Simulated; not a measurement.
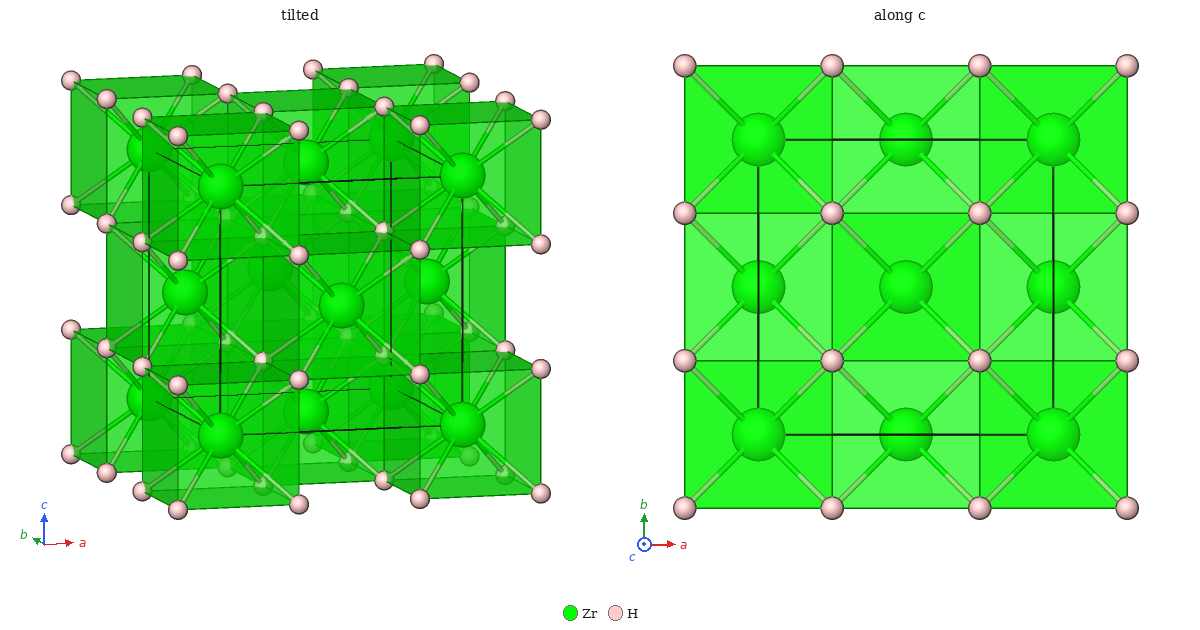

Polyhedral drawing of the structure, looking slightly off an axis and along the c axis. The conventional unit cell is drawn as a box. Some neighbours outside the box are added.

ZrH$_{2}$, fluorite (CaF₂ type), space group Fm-3m (No. 225), a = 4.809 Å, b = 4.809 Å, c = 4.809 Å, α = 90.00°, β = 90.00°, γ = 90.00°. The cell started as a structure type filled with these elements by a generator (whether the compound takes this form wasn't checked). The cell was then set to another volume. The program was used for an electronic-structure calculation on it.

This one geometry was computed with an electronic-structure code (DFT, plane waves, PAW) at five levels of theory: PBE, LDA, PBE with spin-orbit coupling, PBEsol and r2SCAN.

Q: Which level gives the highest pressure at this volume, and what does that say about its equilibrium volume?

A: Highest: PBE (-0.1 GPa) and PBE with spin-orbit coupling (-0.1 GPa), which points to the largest equilibrium volume. Lowest, with the smallest volume: LDA (-6.3 GPa). Levels within 0.5 GPa of each other can't be told apart.

Q: How does the band gap change with the level of theory?

A: All levels give a metal.

Q: Collect the results in a table.

A:
| level | cutoff (eV) | k-mesh of the run's cell | gap (eV) | pressure (GPa) |
| --- | --- | --- | --- | --- |
| PBE | 420 | 12×12×12 | metal | -0.1 |
| LDA | 420 | 12×12×12 | metal | -6.3 |
| PBE with spin-orbit coupling | 420 | 12×12×12 | metal | -0.1 |
| PBEsol | 420 | 12×12×12 | metal | -3.9 |
| r2SCAN | 500 | 12×12×12 | metal | -0.8 |

Gaps are taken on the k-mesh, the band path or extra points of each run.

Wall time of the runs with 3 atoms in the input: PBE single point, 0.78 s; LDA single point, 0.98 s; PBEsol single point, 1 s; r2SCAN single point, 2.9 s; PBE single point with spin-orbit coupling, 6 s. They ran on 2 threads of Arm Neoverse V1. Launch command: `dft run input.yaml --threads 2 --pin off --max-ram 2662MiB --backend cpu --events-out ev --progress --plain --runs-dir out`. Each time covers all that its run computed. The hosts were shared, so the times are rough. The program was a development build.
